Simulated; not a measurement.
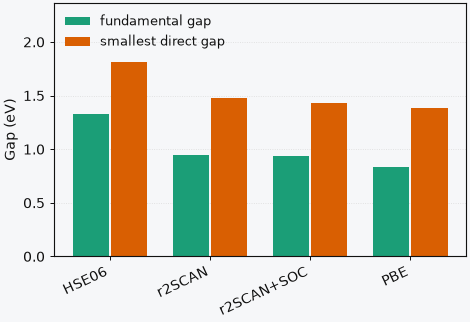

Gaps of MoSe$_{2}$, space group P6_3/mmc (No. 194), 6 atoms in the cell, 2H (MoS2) bulk type, uniaxial (z) strain −1.0%, at several levels of theory on one cell (plane waves and PAW; edges over the mesh and the special points).

How does the gap depend on the level, and does its kind change?

Answer. In rising order: PBE 0.84 eV, r2SCAN+SOC 0.94 eV, r2SCAN 0.95 eV and HSE06 1.33 eV. It is indirect at every level.

Time and hardware: 4 timed runs behind this needed 6.4 to 51 s of wall time each, on 2 threads of AMD EPYC 7R13 (Zen 3), plus one NVIDIA H100 GPU for 2 of the runs. Shared hosts; development build.
